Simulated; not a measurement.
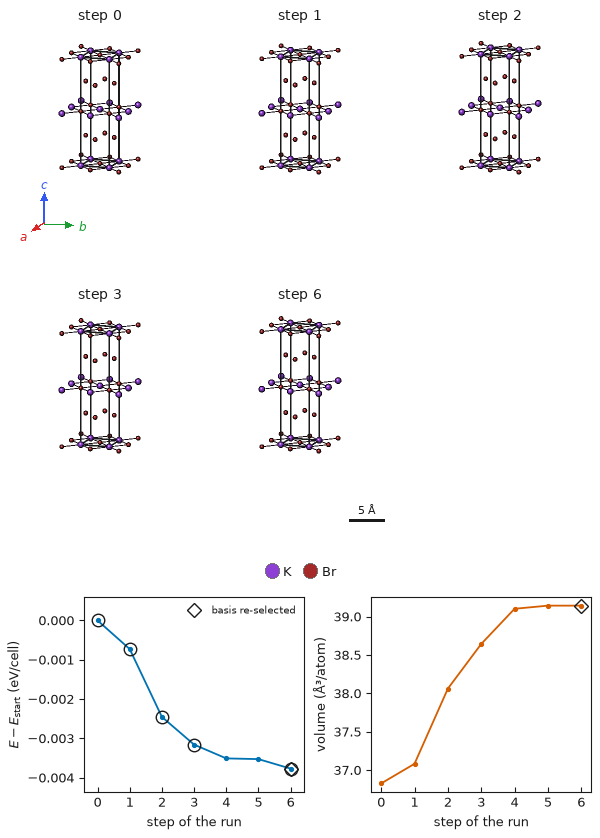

Frames of a relaxation of crystalline KBr$_{3}$ (a generated structure, set up in I4/mmm), marked on the history of the run. Style: ball-and-stick. Shown: the conventional cell (2 times the calculation's cell), slightly off an axis. Lengths and directions refer to the drawn axes.

Theory: DFT PBE, scalar-relativistic, plane waves, PAW. (plane-wave cutoff 420 eV; k-point mesh 16 × 16 × 16; occupations gaussian; smearing width 0.1 eV; no spin polarisation; cell and atoms relaxed; force threshold 0.01 eV/Å; at most 80 steps)

What happens along the run?

No atom moves by more than 0.005 Å relative to the cell. The volume changes by +6.3 %, with a = b 4.301 → 4.302 Å (0.0 %), c 15.925 → 16.916 Å (+6.2 %). The space group stays I4/mmm (No. 139). After 5 accepted moves (6 points after the start) the energy has fallen by 3.8 meV per cell of the calculation. All forces vanish by symmetry, so only the cell relaxes. The pressure goes from 0.12 to −0.01 GPa. At 1 point the geometry stayed and the basis and grid were re-selected for the new cell (energy shift of 0.2 meV per cell of the calculation at most each time). Energy changes below include the shifts from bases selected anew. From step 0 to 1: volume +0.7 %, energy −0.7 meV per cell of the calculation. From step 1 to 2: volume +2.6 %, energy −1.7 meV per cell of the calculation. From step 2 to 3: volume +1.5 %, energy −0.7 meV per cell of the calculation. From step 3 to 6: volume +1.3 %, energy −0.6 meV per cell of the calculation.

```
step  E − E(0), meV/atom  pressure, GPa  volume, Å³/atom                      note
   0                0.00           0.12           36.827                          
   1               -0.18           0.06           37.083                          
   2               -0.61          -0.06           38.062                          
   3               -0.79          -0.07           38.643                          
   4               -0.88          -0.03           39.102                          
   5               -0.88          -0.01           39.143                          
   6               -0.94          -0.01           39.143  same geometry, new basis
```

The PBE cell relaxation behind this (4 atoms in its input) took 6.1 min (wall time) on one thread of Intel Xeon at 2.7 GHz, with a peak memory of 1.1 GiB. The command was `dft run input.yaml --threads 1 --pin off --max-ram 2560MiB --backend cpu --events-out ev --progress --plain --runs-dir out`. The host was shared, so the time is rough. The program was a development build.
